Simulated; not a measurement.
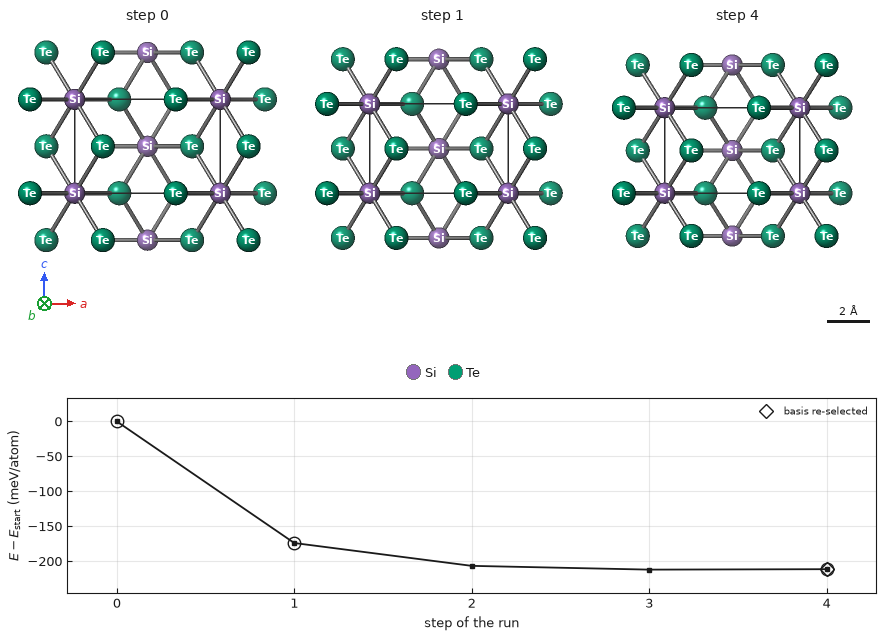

Frames of a relaxation of a crystal of SiTe2 (built on the rutile_136 type) (coarse preliminary run), marked on the history of the run. Style: ball-and-stick. Shown: the cell of the calculation, along the b axis.

Case: rutile type (P4_2/mnm, No. 136).

All numbers below come from DFT PBE, scalar-relativistic, plane waves, PAW. Settings: plane-wave cutoff 420 eV; k-point mesh 4 × 4 × 4; occupations gaussian; smearing width 0.1 eV; no spin polarisation; cell and atoms relaxed; force threshold 0.04 eV/Å; at most 70 steps.

### What happens along the run?

Over 3 accepted moves (4 points after the start) the energy falls by 211 meV per atom. Largest force component: 0.13 eV/Å at the start, 0.0029 eV/Å at the end. Pressure: −6.67 GPa at the start and −0.14 GPa at the end. At 1 point the geometry stayed and the basis and grid were re-selected for the new cell (energy shift of 0.6 meV per atom at most each time). The largest moves relative to the cell, 0.043 Å, are those of Te atoms. Si stays in place. The volume changes by −21.7 %, with a = b 6.987 → 6.477 Å (−7.3 %), c 4.501 → 4.099 Å (−8.9 %). Some distances before and after: Si–Te 3.024 → 2.760 Å, Si–Te 2.956 → 2.741 Å. Bond angles that change, for instance: Si–Te–Si 99.1° → 96.8°, Te–Si–Te 99.1° → 96.8°, Te–Si–Te 80.9° → 83.2°. The space group stays P4_2/mnm (No. 136). The run took 52 s on 1 thread of Arm Neoverse V1, with other jobs on the host, peak memory 0.48 GiB. Energy changes below include the shifts from bases selected anew. From step 0 to 1: volume −13.9 %, energy −174 meV per atom. From step 1 to 4: Te atoms move most (0.05 Å), volume −9.1 %, energy −37.4 meV per atom.

```csv
step,"E − E(0), meV/atom","largest force component, eV/Å","pressure, GPa","volume, Å³/atom",note
0,0.00,0.1287,-6.67,36.621,
1,-173.90,0.0334,-3.66,31.528,
2,-206.58,0.0273,1.82,27.585,
3,-211.96,0.0028,-0.12,28.665,
4,-211.34,0.0029,-0.14,28.665,"same geometry, new basis"
```
